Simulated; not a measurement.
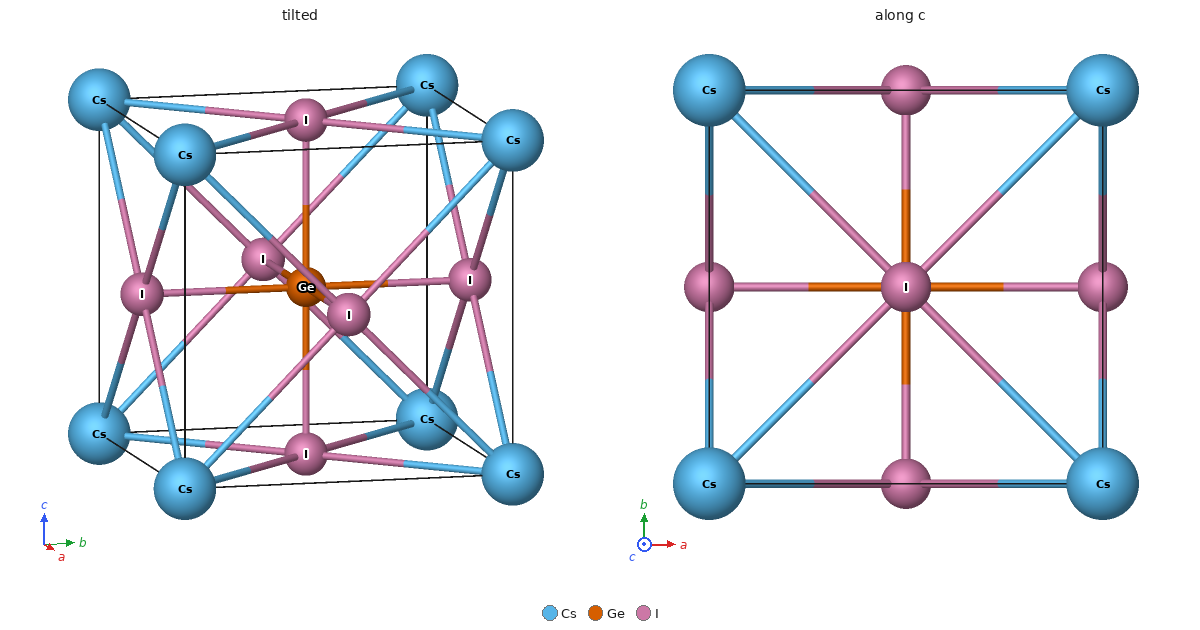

Shown here is a ball-and-stick view of the crystal, taken slightly off an axis and along the c axis. The parallelepiped is the conventional unit cell.

CsGeI$_{3}$, cubic perovskite, space group Pm-3m (No. 221), a = 5.962 Å, b = 5.962 Å, c = 5.962 Å, α = 90.00°, β = 90.00°, γ = 90.00°. The cell started as a structure type filled with these elements by a generator (whether the compound takes this form wasn't checked). Earlier steps of the study, as a rule a relaxation of our own, may have changed the cell and positions, so they can lie some per cent off the listed ones. The program was used for an electronic-structure calculation on it.

This one geometry was computed with an electronic-structure code (DFT, plane waves, PAW) at three levels of theory: PBE, HSE06 and r2SCAN. It was relaxed beforehand with r2SCAN.

> How does the band gap change with the level of theory?

PBE: a gap of 0.56 eV, direct; r2SCAN: a gap of 0.63 eV, direct; HSE06: a gap of 0.94 eV, direct.

> Collect the results in a table.

| level | cutoff (eV) | k-mesh of the run's cell | gap (eV) | pressure (GPa) |
| --- | --- | --- | --- | --- |
| PBE | 420 | 4×4×4 | 0.56 | 0.5 |
| HSE06 | 420 | 4×4×4 | 0.94 | 0.1 |
| r2SCAN | 500 | 4×4×4 | 0.63 | 0.0 |

Gaps are taken on the k-mesh, the band path or extra points of each run.

Wall-clock times with 5 atoms in the input: PBE single point, 1.3 s; r2SCAN single point, 3 s; HSE06 single point, 69 s. They ran on 4 threads of Intel Xeon 6975P-C (Granite Rapids). Launch command: `dft run input.yaml --threads 4 --pin off --max-ram 4608MiB --backend cpu --events-out ev --progress --plain --runs-dir out`. Each time covers all that its run computed. The hosts were shared, and the program was a development build.
